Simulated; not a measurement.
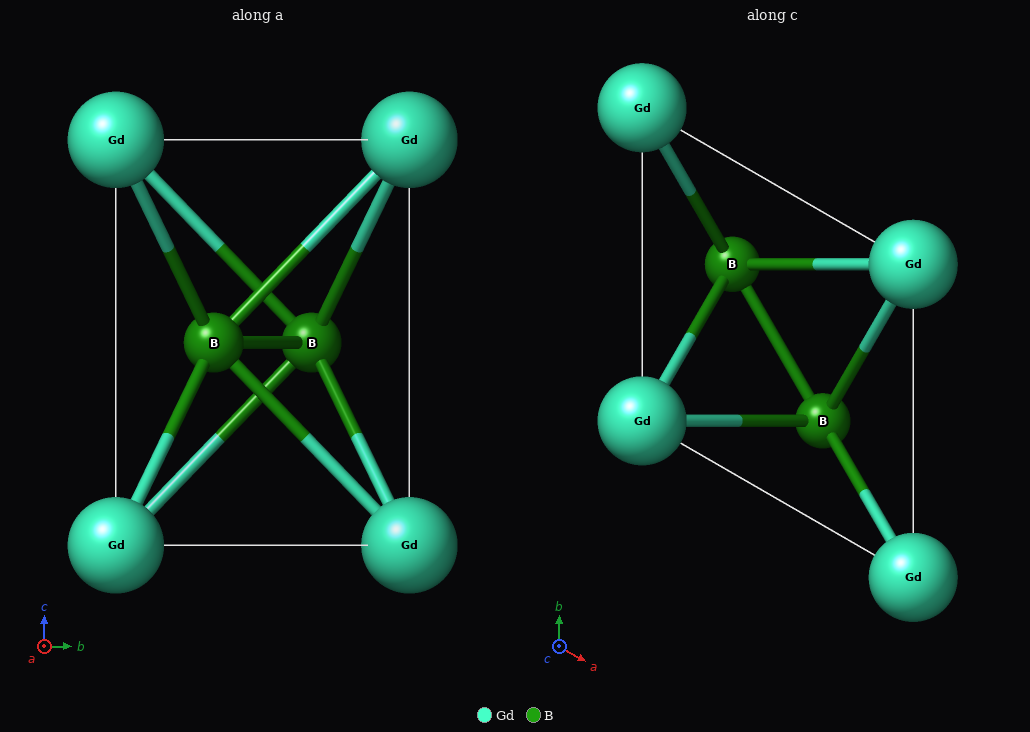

A ball-and-stick picture of a crystal structure, seen along the a axis and along the c axis. The edges of the conventional unit cell are marked.

GdB₂, space group P6/mmm (No. 191), a = 3.33 Å, b = 3.33 Å, c = 3.98 Å, α = 90.00°, β = 90.00°, γ = 120.00°.

Calculation details: unnamed code, DFT HSE06, scalar-relativistic, plane waves, PAW; plane waves up to 420 eV, k-points on an 8×8×6 grid, Gaussian smearing of 0.05 eV, collinear spins. The state is ferromagnetic, in a cell of 3 atoms.

Is the electronic structure metallic or gapped?

Answer. No gap: in this calculation bands cross the Fermi level.

State the hydrostatic pressure.

Answer. The computed pressure is -2.9 GPa (stretched: it would shrink). The stress isn't hydrostatic: its largest component is 3.5 GPa in size.

The cell started as a structure type known for this compound. The cell was then strained or its atoms displaced on purpose. An electronic-structure calculation with the program was run on it.

Timing: the HSE06 single point behind this (3 atoms in its input) needed 84 s of wall time on 4 threads of Intel Xeon Platinum 8175M (Skylake/Cascade Lake), with a peak memory of 2.3 GiB. The host was shared, so the time is rough. The program was a development build.
